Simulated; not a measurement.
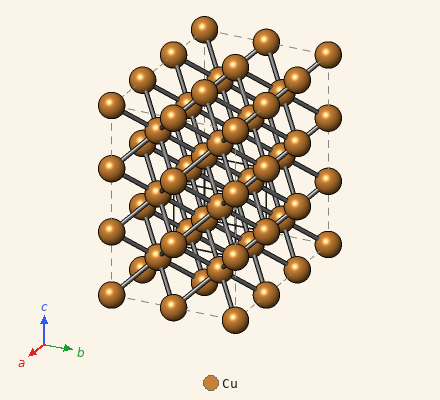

Cu (Im-3m, No. 229): a calculation's starting geometry; the starting structure was generated, so it need not be a known form of this composition.

```yaml
crystal:
  lattice:
    - [2.84235, 0.00000, 0.00000]
    - [0.00000, 2.84235, 0.00000]
    - [0.00000, 0.00000, 2.84235]
  atoms:
    - { symbol: Cu, position: [0.00000, 0.00000, 0.00000] }
    - { symbol: Cu, position: [0.50000, 0.50000, 0.50000] }
```

What will a Z-contrast image along [211] show? The image is simulated as a sum over atoms of Z^1.6, blurred by a 0.50 Å probe (no channelling). Shot noise was added.

The columns repeat on a rectangular net of 0.82 × 2.01 Å (plane group p2mm). All columns are alike (Cu). The shortest distance between visible columns is 0.82 Å in projection. Along the beam the structure repeats every 6.96 Å (by the cell; the image doesn't show it).

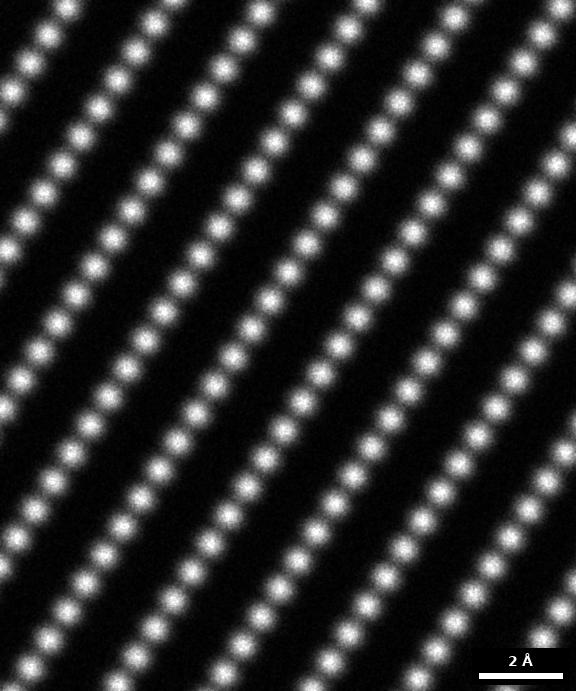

The simulated image.

The r2SCAN single point behind this took 19 s of wall time on 2 threads (processor not recorded). The program was a development build.
